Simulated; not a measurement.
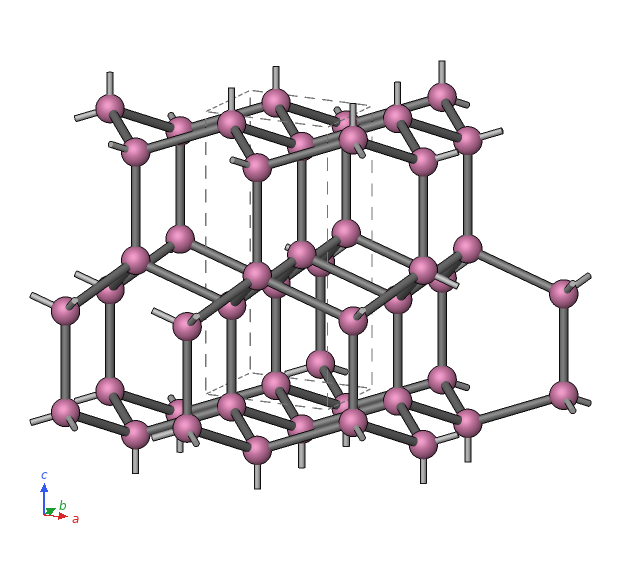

The picture shows a finite piece of the underlying net of a crystal structure, nodes on the atoms' positions. Nodes are coloured by topological kind. Edges to nodes outside the piece are drawn as stubs.

> Describe the net.

A uninodal 4-connected, three-periodic net. It is the lon net, known from lonsdaleite, wurtzite and tridymite.

> Give point symbol and coordination sequence.

6^6, sequence 4, 12, 25, 44, 67, 96.

Where the net comes from. The compound is ZnCdTe2 (space group P3m1, No. 156), taken as coordinates from a relaxation with DFT, r2SCAN, plane waves, PAW; the starting structure was generated, so it need not be a known form of this composition. Bonds are taken as Cd–Te below 3.2 Å and Te–Zn below 3 Å; no other contact counts. The graph is simplified in the usual way: terminal and isolated atoms are pruned, two-connected atoms become edges. Zn, Cd and Te are 4-connected nodes.

Cost: the r2SCAN relaxation behind this (4 atoms in its input) took 61 s (wall time) on 2 threads of Arm Neoverse V1. Command: `dft run input.yaml --threads 2 --pin off --max-ram 2211MiB --backend cpu --events-out ev --progress --plain --runs-dir out`. The host was shared with other jobs. The program was a development build.
